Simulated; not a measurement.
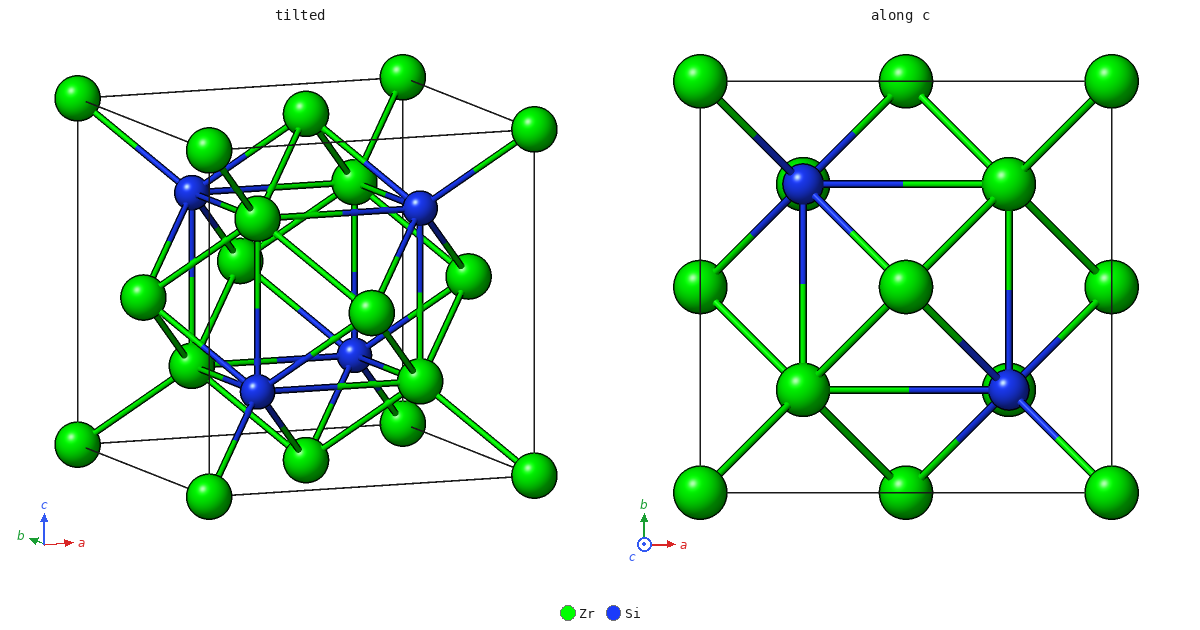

Shown here is a ball-and-stick view of the crystal, taken slightly off an axis and along the c axis. The frame is the conventional unit cell; atoms at its boundary are shown with their periodic copies. Cell: a = 6.62 Å, b = 6.62 Å, c = 6.62 Å, α = 90.00°, β = 90.00°, γ = 90.00°.

It goes back to a random cell made by a generator, so it need not be a real form of the compound. Earlier steps of the study may have refined or changed the cell and positions. It was run through an electronic-structure code as a DFT input.

Notes on the structure:

Answer. The structure is one of Zr2Si. The structure has F-43m (No. 216) symmetry and a face-centred cubic lattice. One cell contains 8 Zr, 4 Si, 12 atoms in all. Each Si atom is coordinated by ten Zr at about 2.9 to 3.3 Å. Zr takes two kinds of site: 4a with four Zr and four Si in a cubic arrangement (about 2.9 Å to Zr, 2.9 Å to Si); 4d with six Si and four Zr (about 3.3 Å to Si, 2.9 Å to Zr). The bonds build a three-dimensional framework.

Run with an electronic-structure code, DFT PBE, scalar-relativistic, plane waves, PAW and these settings: cutoff 420 eV, k-points about 0.14 Å⁻¹ apart, Gaussian smearing of 0.1 eV, collinear spins.

Which atoms carry magnetic moments in this run, and how do they order?

Answer. The state reached is ferromagnetic. Sizes: Zr 0.9 to 1.2 μB; net moment 3.3 μB in the run's cell of 3 atoms.

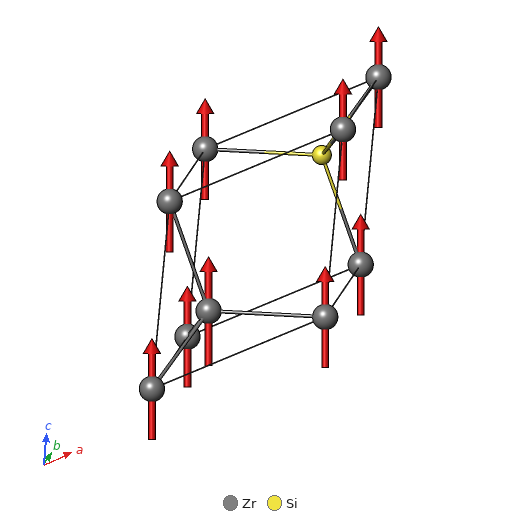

Site moments above 0.25 μB as arrows, small induced ones on non-metal atoms left out (red along the largest or up, blue against, purple across). The run's cell of 3 atoms is drawn, so axes and origin can differ from the first picture.

Is it conducting or gapped at this level?

Answer. No gap: in this calculation bands cross the Fermi level.

What net charge does each kind of atom have (Bader)?

Answer. Zr +0.59 to +0.72 e; Si -1.31 e.

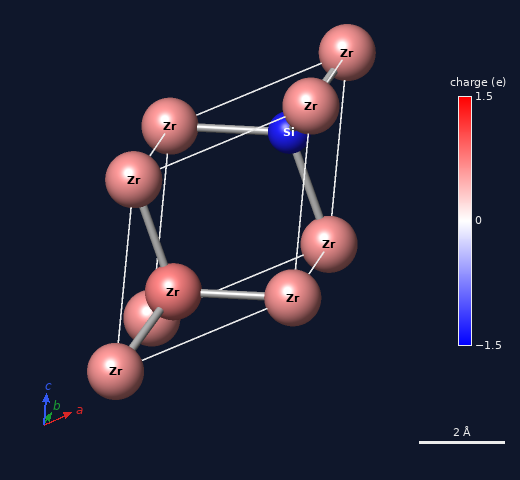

The atoms coloured by those charges. The run's cell of 3 atoms is drawn, so axes and origin can differ from the first picture.

Are forces and stress small enough to call this relaxed?

Answer. Yes. All forces vanish to within 0.01 eV/Å. The pressure is 0.0 GPa, close to zero.

Timing: the run behind this (3 atoms in its input, 2 SCF iterations) took 52 s (wall time) on one thread of Intel Xeon Platinum 8488C (Sapphire Rapids), with a peak memory of 0.57 GiB. Launch command: `dft run input.yaml --threads 1 --pin off --max-ram 2560MiB --backend cpu --events-out ev --progress --plain --runs-dir out`. The host was shared, so the time is rough. The program was a development build.
